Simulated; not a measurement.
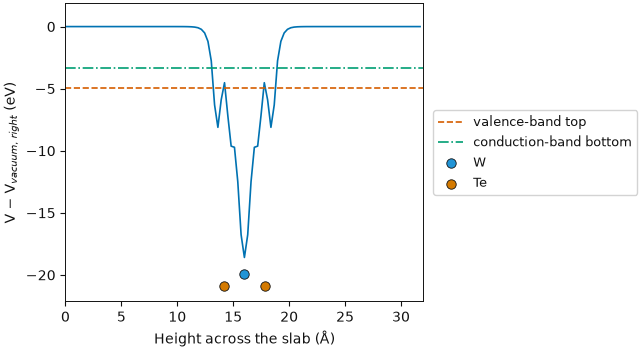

Plane-averaged electrostatic potential energy of an electron across the slab; circles at the bottom mark the heights of the atoms. System: Te2W (slab), 3 atoms in the cell, 1H type. DFT HSE06+D3(BJ), scalar-relativistic, plane waves, PAW, no spin polarisation, 6×6×1 k mesh.

From the vacuum level at the right face the ionisation potential is 4.95 eV and the electron affinity 3.32 eV; the left face gives the same. The slab's gap, their difference before rounding, is 1.63 eV. The two vacuum levels agree, so the slab has no net dipole along its normal. The outermost atoms are 3.6 Å apart, which leaves 28.4 Å of vacuum in a cell 32.0 Å high.

The atoms aren't at rest in this cell (largest force 0.5 eV/Å), so the relaxed material can differ. Spin-orbit coupling is left out, which matters for W and Te.

Timing: the HSE06+D3(BJ) single point behind this (3 atoms in its input) took 15 min (wall time) on 2 threads of Intel Xeon at 2.5 GHz (Skylake/Cascade Lake), with a peak memory of 4.3 GiB. The host was shared, so the time is rough. The program was a development build.
